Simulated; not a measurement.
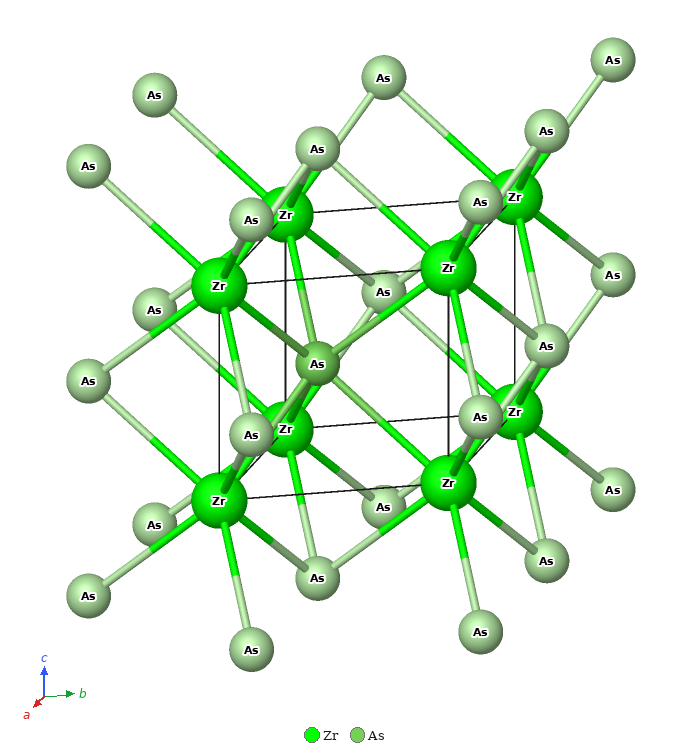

Ball-and-stick drawing of the structure, looking slightly off an axis. Lines trace the edges of the conventional unit cell. Neighbours across the faces are drawn wherever a bond reaches them, in fainter colours.

ZrAs, tungsten carbide (WC) type, space group P-6m2 (No. 187), a = 3.685 Å, b = 3.685 Å, c = 3.536 Å, α = 90.00°, β = 90.00°, γ = 120.00°. The model was built from a structure type filled with these elements by a generator (whether the compound takes this form wasn't checked). Earlier steps of the study, as a rule a relaxation of our own, may have changed the cell and positions, so they can lie some per cent off the listed ones. A calculation with the program used it as input.

This one geometry was computed with an electronic-structure code (DFT, plane waves, PAW) at four levels of theory: r2SCAN, PBEsol, PBE with spin-orbit coupling and LDA.

Which level gives the highest pressure at this volume, and what does that say about its equilibrium volume?

Answer. Highest: PBE with spin-orbit coupling (0.0 GPa), which points to the largest equilibrium volume. Lowest, with the smallest volume: LDA (-6.7 GPa). Levels within 0.5 GPa of each other can't be told apart.

How does the band gap change with the level of theory?

Answer. All levels give a metal.

Collect the results in a table.

Answer.
| level | cutoff (eV) | k-mesh of the run's cell | gap (eV) | pressure (GPa) |
| --- | --- | --- | --- | --- |
| r2SCAN | 500 | 10×10×10 | metal | -0.5 |
| PBEsol | 420 | 10×10×10 | metal | -4.1 |
| PBE with spin-orbit coupling | 420 | 10×10×10 | metal | 0.0 |
| LDA | 420 | 10×10×10 | metal | -6.7 |

Gaps are taken on the k-mesh or band path of each run.

Wall time of the runs with 2 atoms in the input: LDA single point, 3 s; PBEsol single point, 3.1 s; r2SCAN single point, 8.1 s; PBE single point with spin-orbit coupling, 18 s. They ran on 2 threads of Arm Neoverse V2. Launch command: `dft run input.yaml --threads 2 --pin off --max-ram 2662MiB --backend cpu --events-out ev --progress --plain --runs-dir out`. Each time covers all that its run computed. The hosts were shared, so the times are rough. The program was a development build.
